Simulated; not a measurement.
## Run report: LaSb, band-structure calculation

System: LaSb (4 atoms in the cell).
Method: DFT PBE, scalar-relativistic, plane waves, PAW, no spin polarisation.

The structure was built on a prototype by a generator; it need not be a known phase. Figures and captions count atoms from 1; the log counts them from 0 in places.

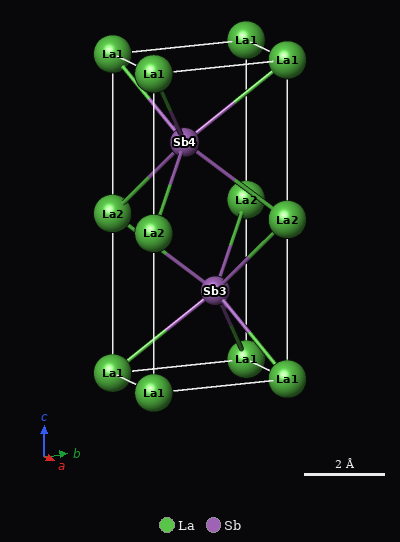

**Figure 1.** The structure as given in the input (ball-and-stick view of the cell of the calculation, seen slightly off an axis; atoms are numbered from 1 in the order of the input). An atom can appear more than once, as a periodic image.

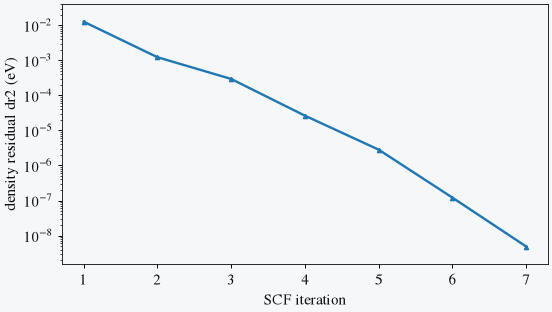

**Figure 2.** Convergence of the self-consistent field: density residual dr2 against the SCF iteration. The residual falls at every step.

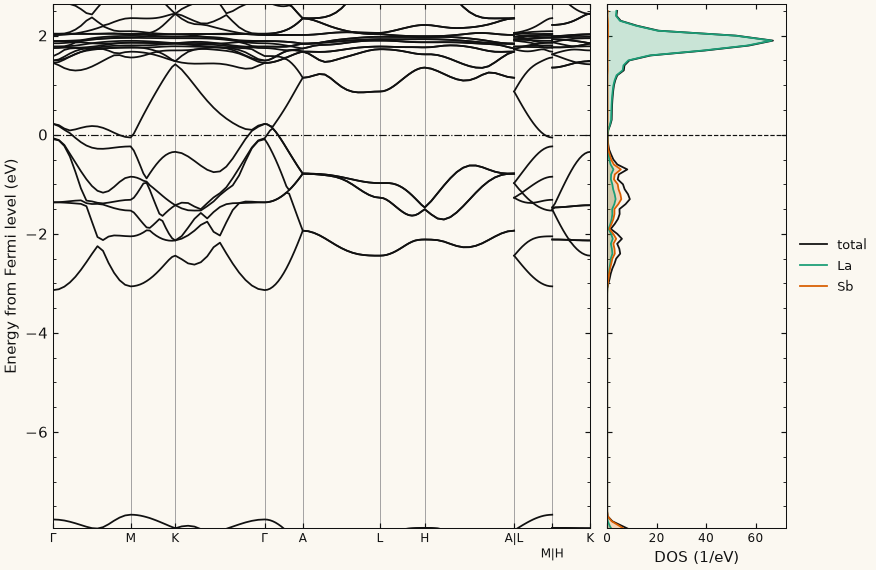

**Figure 3.** Band structure along Γ–M–K–Γ–A–L–H–A|L–M|H–K and density of states (projected on Löwdin-orthogonalised atomic shells), with energies from the Fermi level. Bands cross the Fermi level: a metal at this level of theory.

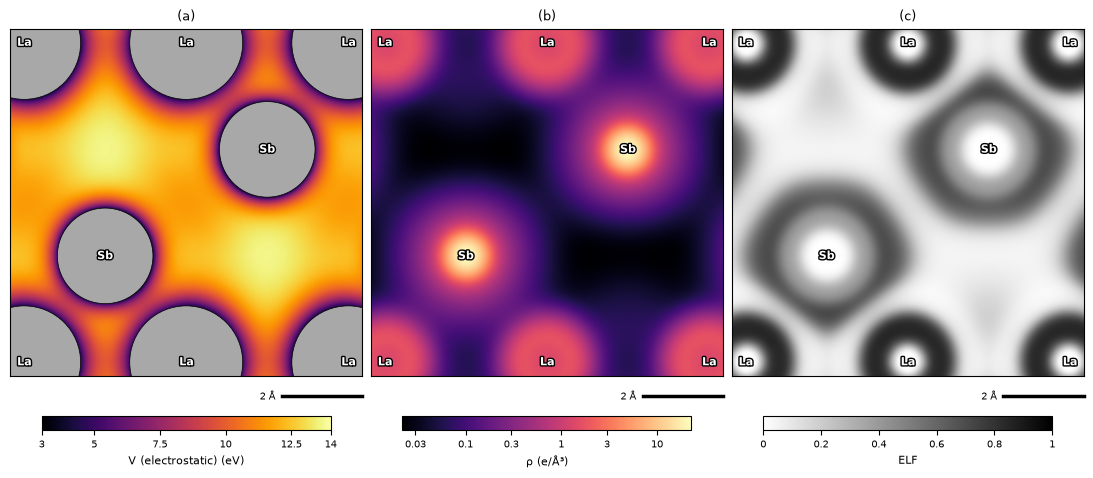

**Figure 4.** (a) electrostatic potential energy of an electron; (b) valence electron density; (c) electron localisation function on the (110) plane of the conventional cell. Grey discs, where drawn, cover atomic cores. The section cuts through La and Sb sites. La–Sb (3.32 Å): ρ at the midpoint is about 0.19 e/Å³; the ELF peaks at about 0.65 in the valence shell of Sb, 1.4 Å from its nucleus, and drops to about 0.25 between the two atoms (no shared electron pair). Away from the nuclei the density in this plane falls to 0.02 e/Å³ at its lowest. The strong features right at La lie inside the PAW spheres (semicore, d or f shells) and say nothing about bonding. Outside the cores the potential energy rises away from the atoms and is highest about 2.6 Å from the nearest atoms; outside the discs it spans about 10 eV, and its zero is arbitrary. In a PAW calculation such maps are meaningful between the atoms, not at the nuclei.

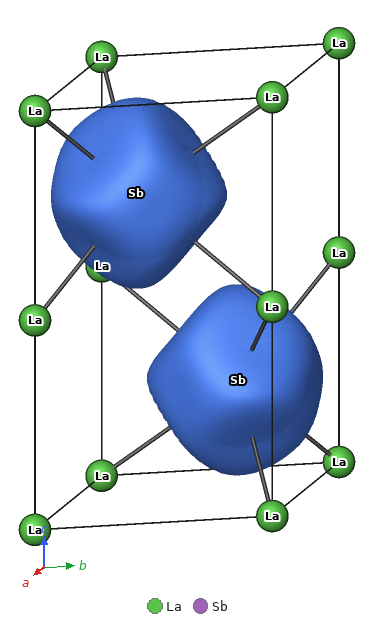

**Figure 5.** Isosurface of the electron localisation function at 0.6 (blue), seen slightly off an axis. Core shells and regions of very low density are left out. Sticks mark near contacts. The outline is the cell set on symmetry axes. Along the contacts the grid gives the following. La–Sb (3.32 Å): the ELF peaks at about 0.65 in the valence shell of Sb, 1.4 Å from its nucleus, and drops to about 0.25 between the two atoms (no shared electron pair).

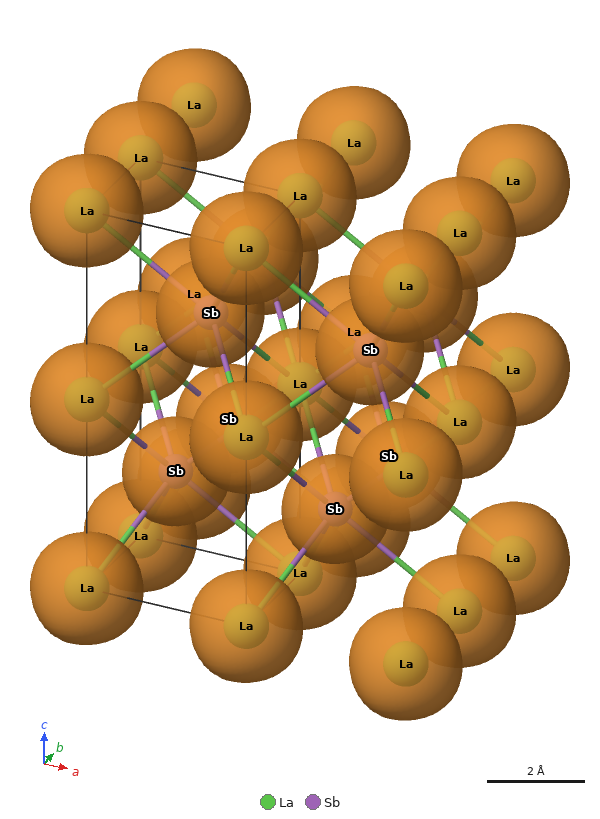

**Figure 6.** Isosurface of the valence charge density (pseudo) at 0.4 e/Å³ (orange), seen slightly off an axis. Sticks mark near contacts. The outline is the cell set on symmetry axes. At this value the density breaks into separate islands; it holds about 70 % of the electrons treated as valence (semicore included). It is pinched off along the La–Sb (3.32 Å) contacts. On the grid the lowest density along these lines, outside the cores, is 0.19 e/Å³ (La–Sb, 3.32 Å).

The input that produced these results follows, with the program's output.

Input file
```yaml
crystal:
  lattice:
    - [4.5724917486, 0.0, 0.0]
    - [-2.2862458743, 3.9598940129, 0.0]
    - [0.0, 0.0, 8.0367069228]
  atoms:
    - { symbol: La, position: [0.0, 0.0, 0.0] }
    - { symbol: La, position: [0.0, 0.0, 0.5] }
    - { symbol: Sb, position: [0.3333333333, 0.6666666667, 0.25] }
    - { symbol: Sb, position: [0.6666666667, 0.3333333333, 0.75] }
basis:
  ecutwfc: 420
  ecutrho_ratio: 4
kpoints:
  mp_grid: { grid: [8, 8, 4] }
  band_path:
    path:
      - [[0.0, 0.0, 0.0], [0.5, 0.0, 0.0], [0.33333333, 0.33333333, 0.0], [0.0, 0.0, 0.0], [0.0, 0.0, 0.5], [0.5, 0.0, 0.5], [0.33333333, 0.33333333, 0.5], [0.0, 0.0, 0.5]]
      - [[0.5, 0.0, 0.5], [0.5, 0.0, 0.0]]
      - [[0.33333333, 0.33333333, 0.5], [0.33333333, 0.33333333, 0.0]]
    npoints: 14
hamiltonian:
  xc: pbe
scf:
  occupations: { method: gaussian, width: 0.05 }
  n_extra_bands: 19
output:
  forces: true
  stress: true
  eigenvalues: true
  populations: true
  hubbard: { sites: [{ species: La, l: f }] }
  dos: { projected: true, de: 0.02, nscf_kmesh: { grid: [12, 12, 6] } }
  bader: true
  write_density: true
  write_potential: true
  elf: true
  volumetric_format: npy
```

Launched with:
```bash
dft run input.yaml --threads 2 --pin off --max-ram 2662MiB --backend cpu --events-out ev --progress --plain --runs-dir out
```

The program's output
```
La: projections on atomic orbitals take those of the free atom [Kr 4d10] 4f0 5s2 5p6 5d1 6s2, of charge +0.00 (hamiltonian.pseudopotentials.projection_atoms); the dataset's partial waves leave at most 1.9e-5 of an orbital's norm unspanned inside its sphere
scf.n_extra_bands = 19 over 26 filled bands (N_el = 52.0): the run solves 45 bands
Engine: dft, aarch64-unknown-linux-gnu
Pseudopotentials: kind: paw
Pseudopotential: La, paw, valence charge 11, recommended cutoff 420 eV (normal), La.paw
Pseudopotential: Sb, paw, valence charge 15, recommended cutoff 420 eV (normal), Sb.paw
Functional definition: PBE
  parameter kappa = 0.804
  parameter beta = 0.06672455060314922
  exchange = pbe_x(kappa = kappa, mu = beta*pi^2/3)
  correlation = pbe_c(beta = beta)
Crystal: 4 atoms, lattice volume = 145.517 Å³
Basis set: ecut = 420 eV, 2877 PW (Γ), exchange–correlation on 64×64×108 points (8 copies of the dense FFT grid, shifted against one another)
Bands: 45, of which v1, the nominal top of the filled ones, is band 26 counted from 1 (25 counted from 0)
Symmetry: 24 space group operations
Space group: P63/mmc (ITA 194), of the structure as read, at distance tolerance 5.3e-5 Å
k-points: 30 of 256
Non-local potential: La, projectors of the file, l = 0: 3, l = 1: 2, l = 2: 2, l = 3: 3
Non-local potential: Sb, projectors of the file, l = 0: 2, l = 1: 2, l = 2: 2, l = 3: 2
PAW form: soft (Blöchl's): semilocal exchange-correlation on the pseudo side does not see the compensation charge
PAW one-centre angular grid: La, 590 points (default); XC on 64 Gauss nodes
PAW one-centre angular grid: Sb, 590 points (default); XC on 64 Gauss nodes
Initial density: superposition of atomic densities (neutral atoms: chi_scale 0, normalization atom), corrected by the library's trained network
Initial wavefunctions: pseudopotential atomic-orbital guess
Functional: x = pbe(κ = 0.804, μ = 0.2195149727645171), c = pbe(β = 0.06672455060314922)
SCF iter   1: F=—  HF=-25473.678685 eV  |F-HF|=—  |Δ(HF+E_count)|=         —  Δρ=1.97e-3  dr2=1.27e-2  ethr=1.77e-3  ⟨swp⟩=6.0  Hψ=5387  notcnv=0  defer=3
preconditioner: auto → Resta (q_TF=auto, 2.298 Å⁻¹)  ε∞=6.7  [insulator: Δε(μ)=0.104 eV  Ē_g=5.159 eV  σ=0.050 eV  W_gap=0.71  n_scr=34 (ndim 8)  ℏωp=12.3 eV  f_vac=0.000  D(μ)=0.64/eV (n_scr^D=2)  ε∞_Penn≈6.7]
SCF iter   2: F=—  HF=-25473.674727 eV  |F-HF|=—  |Δ(HF+E_count)|=   3.96e-3  Δρ=9.82e-4  dr2=1.23e-3  ethr=2.44e-5  ⟨swp⟩=2.0  Hψ=2502  notcnv=0  defer=342
SCF iter   3: F=—  HF=-25473.675036 eV  |F-HF|=—  |Δ(HF+E_count)|=   3.09e-4  Δρ=4.47e-4  dr2=2.95e-4  ethr=2.37e-6  ⟨swp⟩=2.0  Hψ=1681  notcnv=0  defer=342
SCF iter   4: F=—  HF=-25473.675183 eV  |F-HF|=—  |Δ(HF+E_count)|=   1.47e-4  Δρ=1.14e-4  dr2=2.64e-5  ethr=5.68e-7  ⟨swp⟩=2.0  Hψ=1212  notcnv=0  defer=342
SCF iter   5: F=—  HF=-25473.675267 eV  |F-HF|=—  |Δ(HF+E_count)|=   8.40e-5  Δρ=3.39e-5  dr2=2.83e-6  ethr=5.07e-8  ⟨swp⟩=2.0  Hψ=1687  notcnv=0  defer=342
SCF iter   6: F=—  HF=-25473.675269 eV  |F-HF|=—  |Δ(HF+E_count)|=   2.33e-6  Δρ=8.05e-6  dr2=1.21e-7  ethr=5.43e-9  ⟨swp⟩=2.0  Hψ=1315  notcnv=0  defer=342
SCF iter   7: F=-25473.675270 eV  HF=-25473.675270 eV  |F-HF|=1.31e-10  |Δ(HF+E_count)|=   1.24e-7  Δρ=1.76e-6  dr2=4.87e-9  ethr=1.92e-10  ⟨swp⟩=13.4  Hψ=9255  notcnv=0
SCF 1 converged in 7 iterations: F = -25473.675270 eV  dr2 = 4.87e-9
  greatest PAW one-centre occupation: 0.995 electrons in one spin orbital (limit 2), on the Sb atom at site 3 (counted from 0), in its partial waves of l = 2
NSCF: frozen V_eff on 129 k-points
NSCF: frozen V_eff on 76 k-points
SCF converged after 7 iterations
Free energy (F): -25473.675270 eV
Harris-Foulkes:  -25473.675270 eV  (|F-HF|=1.31e-10)
Internal energy: -25473.674431 eV  (E = F + TS)
E sigma→0 (E₀):  -25473.674850 eV
Entropy (-TS):   -0.000838 eV (-0.210 meV/atom)
Fermi energy:    8.978182 eV
--- Per-component energies (eV) ---
  E_band       = -464.699181
  E_kinetic    = 795.902476
  E_local      = -4283.540564  (includes V_loc(G=0)·N_el)
  E_nonlocal   = 918.648261
  E_hartree    = 1856.804575
  E_xc         = -554.349739
  E_vxc        = -486.093332  (∫ρ·V_xc dr)
  E_paw        = -19987.624089  (= ΣΔE_a)
  E_vpaw       = -1123.223154  (= ΣTr[D̂ρ^β])
  E_aug_tail   = -0.000004  (compensation charges beyond the density's cutoff)
  E_ewald      = -4219.515348
  E_smearing   = -0.000838  (= −TS)
  E_closure    = -0.000000  (closes the sum)
  Σ components = -25473.675270   (vs F -25473.675270, Δ=0.00e0)
--- Forces (eV/Å), atoms counted from 1 ---
  atom   1  La    -0.00000000     0.00000000     0.00000000
  atom   2  La    -0.00000000     0.00000000     0.00000000
  atom   3  Sb    -0.00000000     0.00000000     0.00000000
  atom   4  Sb     0.00000000    -0.00000000     0.00000000
  max |Σ_I F_I| component: 9.25e-18 eV/Å
--- Stress (GPa, compression-positive) ---
       -0.008624      -0.000000      -0.000000
        0.000000      -0.008624       0.000000
       -0.000000       0.000000       0.007984
  P = ⅓ Tr σ = -0.0031 GPa (-0.031 kbar)
--- Band table (eV; the first three rows and the last of 30) ---
  k-point 0: bands = ["-23.8354", "-23.8052", "-18.6490", "-18.6490", "-18.6488", "-18.6488", "-18.6359", "-18.6359", "-18.6353", "-18.6353", "-18.6331", "-18.6325", "-7.8201", "-7.4556", "-7.4556", "-7.4044", "-7.4044", "-7.3252", "0.1556", "1.2139", "5.8431", "7.6143", "7.6143", "8.8884", "8.9077", "9.1977", "9.1977", "10.4263", "10.4263", "10.4753", "10.4753", "10.5666", "10.7271", "10.7569", "10.7569", "10.8240", "10.8694", "10.8694", "10.9890", "10.9946", "11.0157", "11.0157", "11.6526", "11.7517", "11.7517"]
  k-point 1: bands = ["-23.8310", "-23.8097", "-18.6490", "-18.6490", "-18.6488", "-18.6488", "-18.6358", "-18.6358", "-18.6354", "-18.6354", "-18.6330", "-18.6326", "-7.7523", "-7.4482", "-7.4482", "-7.4120", "-7.4120", "-7.4029", "0.2937", "1.0332", "6.1853", "7.7654", "7.7654", "8.0822", "8.7997", "8.7997", "9.4689", "10.5142", "10.5142", "10.5290", "10.6444", "10.6444", "10.6881", "10.7548", "10.7548", "10.7874", "10.8583", "10.8583", "10.9898", "10.9938", "11.0730", "11.0730", "11.5710", "11.7237", "11.7237"]
  k-point 2: bands = ["-23.8204", "-23.8204", "-18.6489", "-18.6489", "-18.6489", "-18.6489", "-18.6356", "-18.6356", "-18.6356", "-18.6356", "-18.6328", "-18.6328", "-7.5825", "-7.5825", "-7.4301", "-7.4301", "-7.4301", "-7.4301", "0.6436", "0.6436", "7.0426", "7.0426", "8.1939", "8.1939", "8.1939", "8.1939", "10.1285", "10.1285", "10.6566", "10.6566", "10.6566", "10.6566", "10.7189", "10.7189", "10.8157", "10.8157", "10.8157", "10.8157", "10.9918", "10.9918", "11.3279", "11.3279", "11.3279", "11.3279", "11.8009"]
  k-point 29: bands = ["-23.8089", "-23.8089", "-18.6498", "-18.6498", "-18.6477", "-18.6477", "-18.6339", "-18.6339", "-18.6332", "-18.6332", "-18.6314", "-18.6314", "-7.6116", "-7.6116", "-7.5478", "-7.5478", "-7.5059", "-7.5059", "1.0362", "1.0362", "6.8325", "6.8325", "7.3483", "7.3483", "7.7252", "7.7252", "10.2611", "10.2611", "10.6232", "10.6232", "10.7456", "10.7456", "10.8484", "10.8484", "10.9060", "10.9060", "10.9513", "10.9513", "10.9687", "10.9687", "11.1715", "11.1715", "12.0940", "12.0940", "12.5658"]
--- Löwdin populations: 4 sites ---
  site symbol       q [e]
     0     La     10.5950
     1     La     10.5950
     2     Sb     15.3720
     3     Sb     15.3720
  spilling = 0.001268 (of n_electrons = 52.000000)
--- Bader charges: 4 sites ---
  site symbol  charge [e]  shift [e]
     0     La      1.4938     0.0000
     1     La      1.4938     0.0000
     2     Sb     -1.4938     0.0000
     3     Sb     -1.4938     0.0000
  estimated error of the sums over rays = 6.1e-4 e
--- Occupation matrices: 2 shells (Löwdin-built; ε = 2.00e-2, provisional) ---
  La0 f_4F: site group D3d (-3m)
  La0 f_4F -      Tr n = 0.0926  λ = 0.001 0.009 0.010 0.010 0.017 0.023 0.023  [7× z3 0.14 (T1u 0.43) Eu(0.57)]
  La1 f_4F: site group D3d (-3m)
  La1 f_4F -      Tr n = 0.0926  λ = 0.001 0.009 0.010 0.010 0.017 0.023 0.023  [7× z3 0.14 (T1u 0.43) Eu(0.57)]
  Tr n, λ and their labels are of the run-group-symmetrised matrices; stabiliser: 48 of 48 elements of G0×{1,Θ} (closed), max defect 5.0e-17 at τ = 4.2e-3
```

File populations.tsv
```
# site	symbol	l	j	q
# orbitals = lowdin
# n_electrons = 52.000000
# spilling = 0.001268
# projection_atom_La: [Kr 4d10] 4f0 5s2 5p6 5d1 6s2
0	La	0_5S	-	1.959300
0	La	0_6S	-	0.501311
0	La	1_5P	-	5.976995
0	La	2_5D	-	1.972253
0	La	3_4F	-	0.185114
1	La	0_5S	-	1.959300
1	La	0_6S	-	0.501311
1	La	1_5P	-	5.976995
1	La	2_5D	-	1.972253
1	La	3_4F	-	0.185114
2	Sb	0_5S	-	1.575844
2	Sb	1_5P	-	3.802974
2	Sb	2_4D	-	9.993232
3	Sb	0_5S	-	1.575844
3	Sb	1_5P	-	3.802974
3	Sb	2_4D	-	9.993232
```

Key numbers

```tsv
quantity	value
outcome	converged
space group (tolerance 0.01 Å)	P6₃/mmc (194)
electrons treated	52
free energy	−25473.6753 eV
Fermi energy	8.978 eV
gap on the k-point mesh	none (metallic)
pressure	0.00 GPa
largest force (length of the vector)	under 0.001 eV/Å
hardware	2 threads of Arm Neoverse V2, 24 GiB of memory available, shared host
wall time	37 s (CPU time 74 s)
peak memory	0.71 GiB
```
